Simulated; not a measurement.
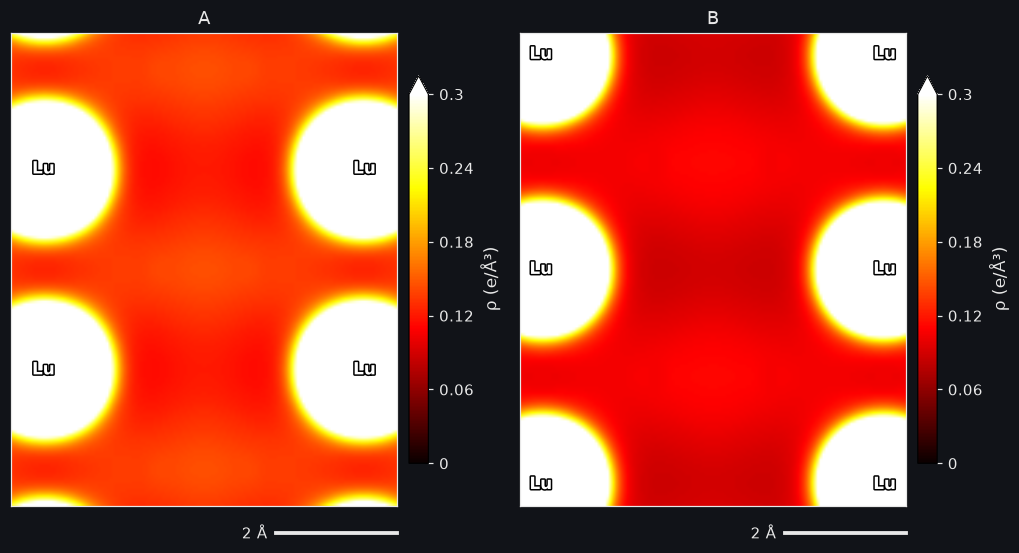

Lu. The valence electron density of two cells that differ in size, on the (100) plane of each (indices in the axes of the calculation cell), at one length scale and on one colour scale; one has 26.8 and the other 32.9 Å³ an atom.

Computed with an electronic-structure code, DFT, RPBE, plane waves (420 eV) with PAW, scalar-relativistic.

The density is the valence pseudo-density of a PAW calculation; it isn't the true density close to the nuclei.

The larger cell:

```
Lu
1.0
     5.67117    0.00000    0.00000
    -2.83558    4.91137    0.00000
     0.00000    0.00000    3.54827
Lu
3
Direct
  0.00000 0.00000 0.00000
  0.33333 0.66667 0.50000
  0.66667 0.33333 0.50000
```

The smaller cell: a = 5.297 Å, b = 5.297 Å, c = 3.314 Å, α = 90.00°, β = 90.00°, γ = 120.00°.

Which panel shows the smaller cell, and what does the compression change?

Panel A is the smaller cell, by 19 % in volume. From the larger cell to the smaller, one Lu–Lu contact goes from 3.55 to 3.31 Å, and the density at its midpoint from 0.1 to 0.13 e/Å³, the ELF there from 0.25 to 0.15; the pressure goes from −2.7 to 6 GPa.

Of two timed runs behind this (RPBE equation of state; inputs of 3 atoms), the shorter took 10 s of wall time and the longer 15 s, on 2 threads of Arm Neoverse V2. The hosts were shared, so the times are rough. The program was a development build.
